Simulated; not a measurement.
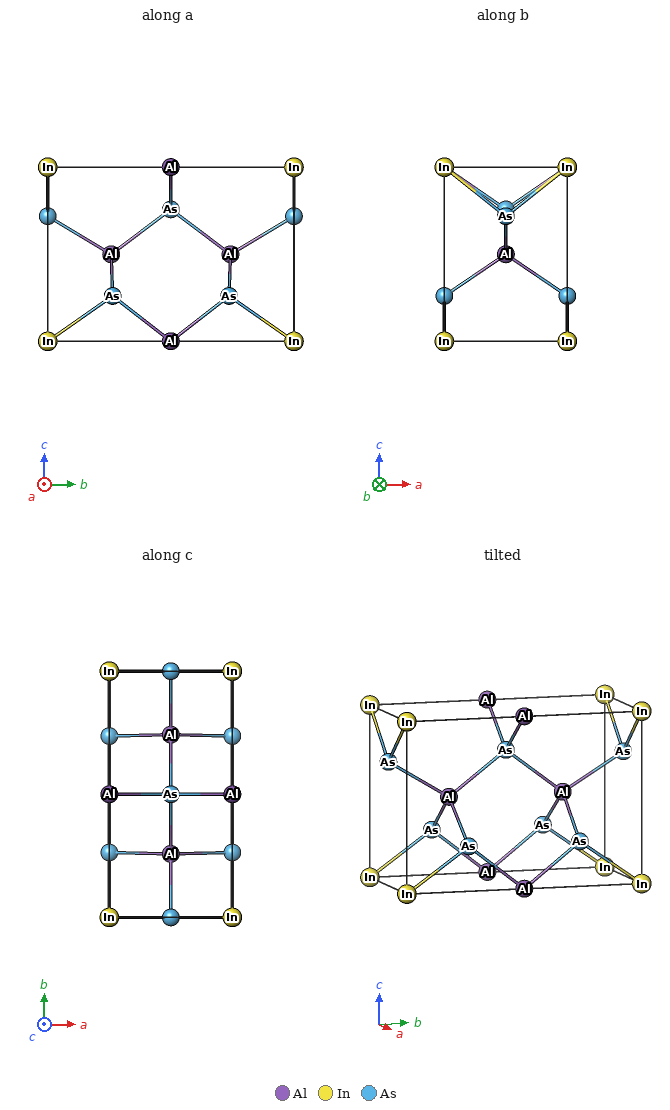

Ball-and-stick representation of a periodic structure, projected along the a axis, along the b axis, along the c axis and slightly off an axis. Atoms at the boundary of the conventional unit cell (the box) are drawn once for each face, edge or corner they touch.

Lattice parameters: a = 4.1234 Å, b = 8.2552 Å, c = 5.8378 Å, α = 90.000°, β = 90.000°, γ = 90.000°.

Reconstruct the structure as a CIF with its space group and independent sites, with free fractional coordinates to two decimals.

Answer.
```cif
data_structure
_symmetry_space_group_name_H-M 'P m m 2'
_symmetry_Int_Tables_number 25
_cell_length_a 4.1234
_cell_length_b 8.2552
_cell_length_c 5.8378
_cell_angle_alpha 90.000
_cell_angle_beta 90.000
_cell_angle_gamma 90.000
_cell_volume 198.72
loop_
_atom_site_label
_atom_site_type_symbol
_atom_site_symmetry_multiplicity
_atom_site_Wyckoff_symbol
_atom_site_fract_x
_atom_site_fract_y
_atom_site_fract_z
_atom_site_occupancy
Al1 Al 2 h 0.50 0.74 0.50 1
Al2 Al 1 b 0.00 0.50 0.00 1
In1 In 1 a 0.00 0.00 0.00 1
As1 As 2 g 0.00 0.74 0.26 1
As2 As 1 c 0.50 0.00 0.72 1
As3 As 1 d 0.50 0.50 0.76 1
```

It goes back to a structure type filled with these elements by a generator (whether the compound takes this form wasn't checked). It is drawn as it came out of a relaxation with DFT PBE, scalar-relativistic, plane waves, PAW.

Time and hardware: the PBE cell relaxation behind this (8 atoms in its input) needed 70 s of wall time on 4 threads of Arm Neoverse V1, with a peak memory of 0.81 GiB. Command: `dft run input.yaml --threads 4 --pin off --max-ram 8192MiB --backend cpu --events-out ev --progress --plain --runs-dir out`. The host was shared with other jobs. The program was a development build.
